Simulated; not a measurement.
Start from this file.

```yaml
crystal:
  lattice:
    - [4.25678, 0.00000, 0.00000]
    - [0.00000, 4.25678, 0.00000]
    - [0.00000, 0.00000, 6.20060]
  atoms:
    - { symbol: Sn, position: [0.00000, 0.00000, 0.00000] }
    - { symbol: Se, position: [0.50000, 0.50000, 0.00000] }
    - { symbol: Sn, position: [0.50000, 0.50000, 0.50000] }
    - { symbol: Se, position: [0.00000, 0.00000, 0.50000] }
```

### Give a crystallographic description of this input.

The formula is SnSe. The structure has I4/mmm (No. 139) symmetry and a body-centred tetragonal lattice. Atoms per cell: 4 (2 Sn, 2 Se). The neighbours of Sn are six Se in an octahedral arrangement at 3.01 to 3.10 Å. The coordination shell of Se holds six Sn in an octahedral arrangement at 3.01 to 3.10 Å. The bonds build a three-dimensional framework.

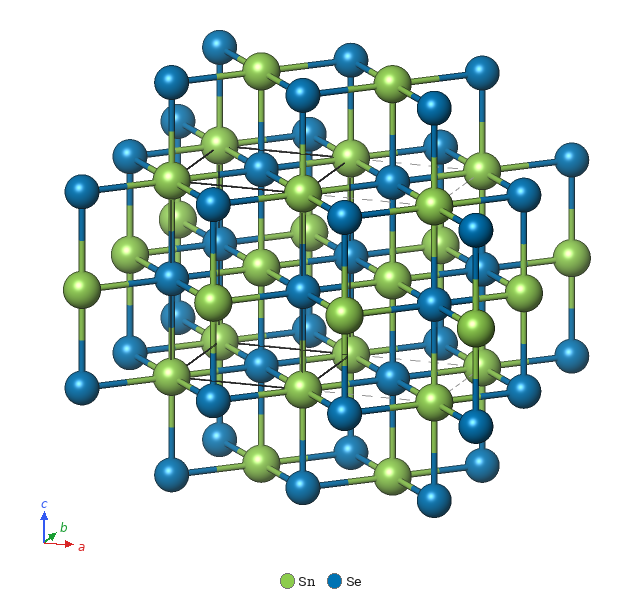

An orthographic ball-and-stick view of the structure, slightly off an axis. A block of 2×1×1 cells is shown, with one conventional unit cell in solid outline. The first bonded neighbours in the surrounding cells are also shown.

Starting structure: a structure as deposited in the Crystallography Open Database. The cell was then strained or its atoms displaced on purpose. The atoms were relaxed in a fixed cell with DFT, PBE, plane-wave PAW, scalar-relativistic, frozen cores.

The run behind this (2 atoms in its input) needed 45 s of wall time on one thread of Intel Xeon at 2.5 GHz (Skylake/Cascade Lake), with a peak memory of 0.51 GiB. Launch command: `dft run input.yaml --threads 1 --pin off --max-ram 3072MiB --backend cpu --events-out ev --progress --plain --runs-dir out`. The host was shared, and the program was a development build.
